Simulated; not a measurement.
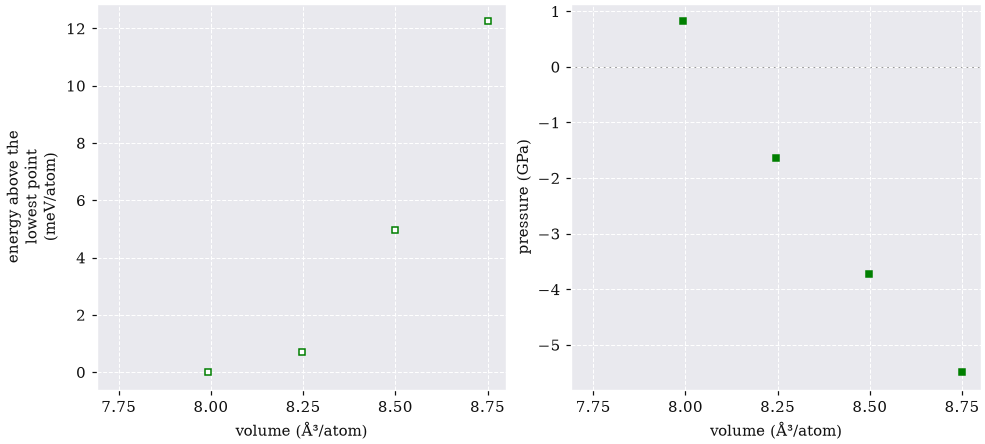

The picture above shows the energy above the lowest point and pressure against volume for LiO, space group Fm-3m (No. 225) (one of a set of cubic test structures, which need not be the stable phase).

Computed with a development build: equation of state of a cubic crystal from periodic Kohn-Sham density functional theory without spin, third-order Birch-Murnaghan fit to the free energies; pressure corrected for the finite basis. Level: r2SCAN.

- structure type: rock salt
- atoms in cell: 2
- space group number: 225
- lattice centring: face-centred primitive
- k mesh: 14×14×14
- occupation method: Fermi–Dirac
- occupation width: 0.1 eV
- wave cutoff: 500 eV
- datasets: soft-1 PAW
- density tolerance: 1e−07 eV
- bands: 9
- density cutoff ratio: 4
- search for lower states: default

The point at volume 7.7409 Å³/atom is left out of the plot. What does the calculation give there?

```tsv
volume (Å³/atom)	energy above the lowest point (meV/atom)	pressure (GPa)
7.7409	3.5	3.717
```

Keep in mind: cubic model structure, not the ambient form; modest k-mesh, values are not fully converged in k; no spin polarisation, a magnetic state may lie lower.
